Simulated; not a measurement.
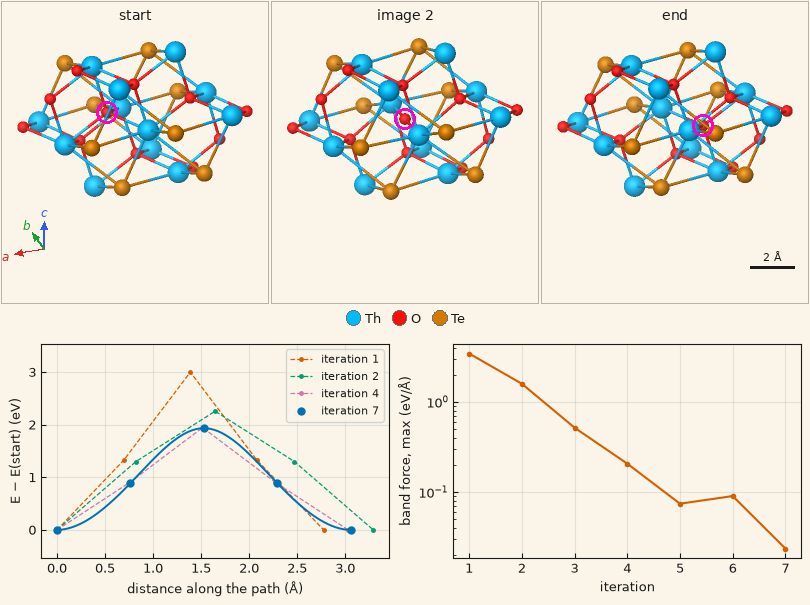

NEB run on a defect cell of composition Th8Te8O7 (23 atoms in the cell). Images are numbered from 0 (start) to 4 (end). The plot follows the band through its iterations. A ball-and-stick model of the atoms within 5.6 Å of the middle of the path, seen from a free direction. The moving atom is ringed, with any periodic copies. Bonds to atoms that aren't drawn are left out.

Theory: DFT PBE, scalar-relativistic, plane waves, PAW. Settings: plane-wave cutoff 420 eV; k-point mesh 2 × 2 × 2; Gaussian smearing 0.05 eV; 3 movable images; climbing image.

Q: Judge this run.

A: The run is converged, with reservations. The band converged in 7 iterations. The largest component of the band force went from 3.4 to 0.024 eV/Å. The climbing image converged on the top of the path. Its curvatures weren't checked. The first iteration put the highest image at 3.00 eV. The barrier is about 1.93 eV in both directions, with image 2 at the top; the ends have the same energy.

Limits of the set-up: the k-point mesh is coarse for a cell with partly filled bands; the periodic images lie only 8.1 Å apart, so the values are limited by the cell's size.

Cost: 5.2 min on 8 threads of Arm Neoverse V1 (shared host), peak memory 5 GiB.
